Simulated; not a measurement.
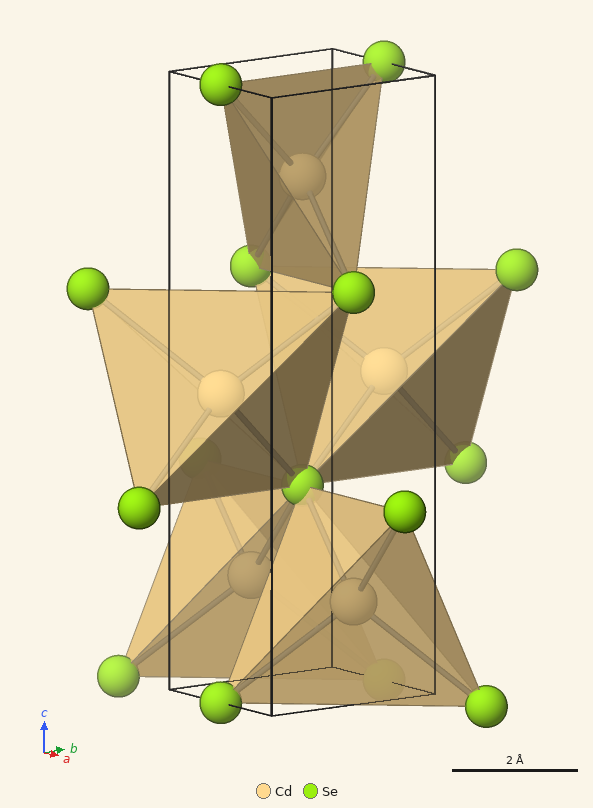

We look at a polyhedral model of the crystal slightly off an axis. The conventional unit cell is drawn as a box. Some atoms of the next cells are drawn as well. Cell: a = 4.29 Å, b = 4.29 Å, c = 9.95 Å, α = 90.00°, β = 90.00°, γ = 120.00°.

The model was built from a structure type filled with these elements by a generator (whether the compound takes this form wasn't checked). Earlier steps of the study may have refined or changed the cell and positions. It went into a calculation with the program.

Question: Describe the arrangement of the atoms.

Answer: The formula is CdSe. The symmetry is that of P6_222 (No. 180), on a primitive hexagonal lattice. With Z = 3, the cell contains 3 Cd, 3 Se. Cd is linked to four Se at about 2.7 Å. Se bonds to four Cd at about 2.7 Å. The bonds build a three-dimensional framework.

Computational set-up: unnamed code, DFT PBE, scalar-relativistic, plane waves, PAW, plane-wave cutoff 420 eV, Brillouin-zone sampling on a 12×12×4 mesh, Gaussian smearing of 0.1 eV, no spin polarisation.

Question: What does the calculation say: metal or gapped?

Answer: No gap: in this calculation bands cross the Fermi level.

Question: How charged are the atoms, by the Bader scheme?

Answer: Cd +0.73 e; Se -0.73 e.

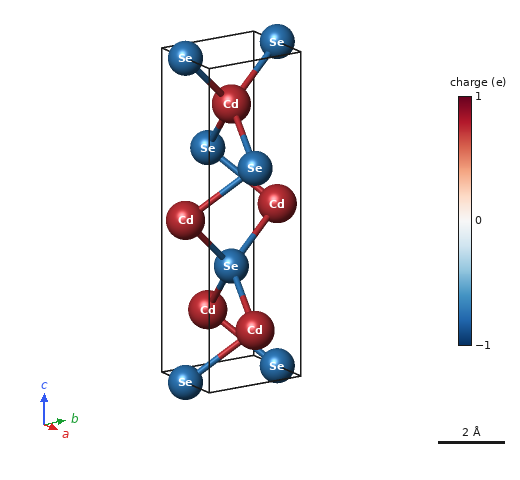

The atoms coloured by those charges. The run's cell of 6 atoms is drawn.

Question: Is the structure relaxed at this level of theory?

Answer: Yes. All forces vanish to within 0.01 eV/Å. The pressure is 0.0 GPa, close to zero.

Timing: the PBE single point behind this (6 atoms in its input) took 4.8 min on one thread of Arm Neoverse V1, with a peak memory of 1 GiB. The command was `dft run input.yaml --threads 1 --pin off --max-ram 2560MiB --backend cpu --events-out ev --progress --plain --runs-dir out`. The host was shared with other jobs. The program was a development build.
